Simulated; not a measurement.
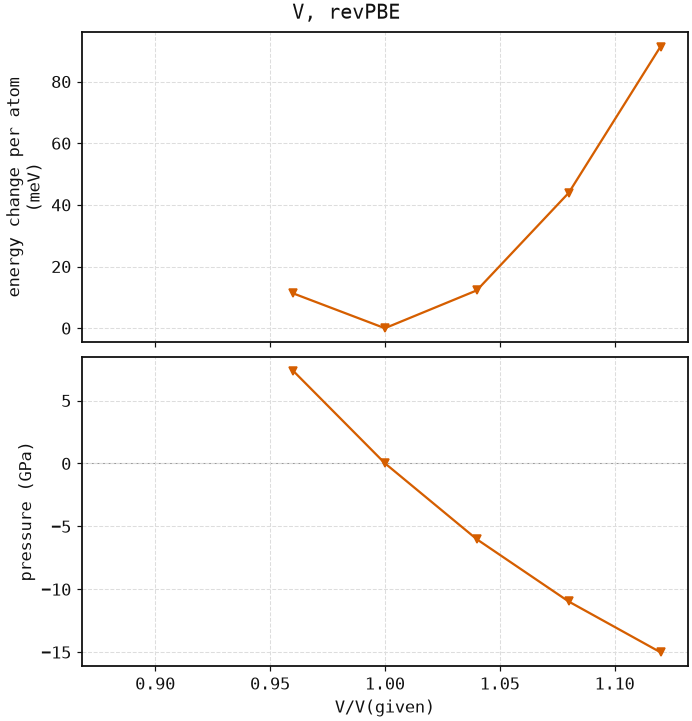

The picture above shows the energy change per atom and pressure against V/V(given) for V, space group P6_3/mmc (No. 194).

Structure:
```cif
data_structure
_symmetry_space_group_name_H-M 'P 1'
_symmetry_Int_Tables_number 1
_cell_length_a 2.6501
_cell_length_b 2.6501
_cell_length_c 9.2844
_cell_angle_alpha 90.000
_cell_angle_beta 90.000
_cell_angle_gamma 120.000
_cell_volume 56.47
loop_
_atom_site_label
_atom_site_type_symbol
_atom_site_fract_x
_atom_site_fract_y
_atom_site_fract_z
_atom_site_occupancy
V1 V 0.00000 0.00000 0.00000 1
V2 V 0.00000 0.00000 0.50000 1
V3 V 0.33333 0.66667 0.25000 1
V4 V 0.66667 0.33333 0.75000 1
```

Computed with an electronic-structure code: plane-wave DFT, scalar-relativistic PAW made under PBE with cores redone for the functional, no dispersion; the given relaxed cell is scaled uniformly, energy at zero smearing counts from the unscaled cell, pressure at the given Fermi-Dirac smearing is positive in compression. Level: revPBE, no spin polarisation.

wave cutoff 420 eV; smearing width 0.1 eV; k mesh 15×15×4.

V(given) is 14.12 Å³/atom.

The points at V/V(given) 0.88 and 0.92 are left out of the plot. What values does the calculation give there?

```
V/V(given)  energy change per atom (meV)  pressure (GPa)
      0.88                           126           27.18
      0.92                            51           16.32
```

Timing: 7 timed runs behind this (revPBE equation of state; inputs of 4 atoms) needed 4.2 to 7.2 s of wall time each (median 4.3 s), on 2 threads of Arm Neoverse V1. The hosts were shared, so the times are rough. The program was a development build.
